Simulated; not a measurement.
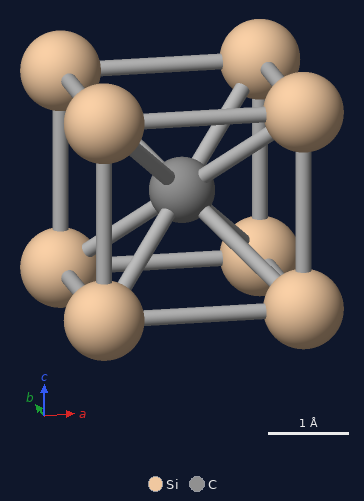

Lattice vibrations of a crystal of SiC (a generated structure) at a fixed volume, space group Pm-3m (No. 221), at the zone centre. Style: ball-and-stick. Shown: the cell of the calculation, slightly off an axis.

All numbers below come from DFT LDA, scalar-relativistic, plane waves, PAW.

Input
```yaml
crystal:
  lattice:
    - [2.5719, 0.0, 0.0]
    - [0.0, 2.5719, 0.0]
    - [0.0, 0.0, 2.5719]
  atoms:
    - { symbol: Si, position: [0.0, 0.0, 0.0] }
    - { symbol: C, position: [0.5, 0.5, 0.5] }
basis:
  ecutwfc: 420
kpoints:
  mp_grid: { grid: [16, 16, 16] }
hamiltonian:
  xc: lda
scf:
  occupations: { method: fermi_dirac, width: 0.15 }
output:
  eigenvalues: true
phonons:
  method: dfpt
  eigenvectors: true
```

Run as
```bash
dft run input.yaml --threads 1 --pin off --max-ram 1228MiB --backend cpu --events-out ev --progress --plain --runs-dir out
```

The frequencies depend somewhat on the k-mesh and the smearing.

**Give the spectrum at this point.**

The calculation's cell holds 2 atoms, so there are 3 optical modes, in 1 level. The optical modes span T₁u. One level is unstable (imaginary frequency).

| level | symmetry | frequency (cm⁻¹) | activity |
| --- | --- | --- | --- |
| 1 | T₁u | 334i | infrared-active |

The crystal is a metal, so free carriers screen the infrared response.

The displacement patterns (one member of each degenerate set):

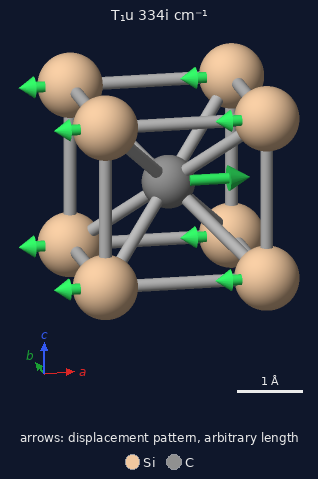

Timing: the LDA phonon run behind this took 32 s on one thread (processor not recorded). The program was a development build.
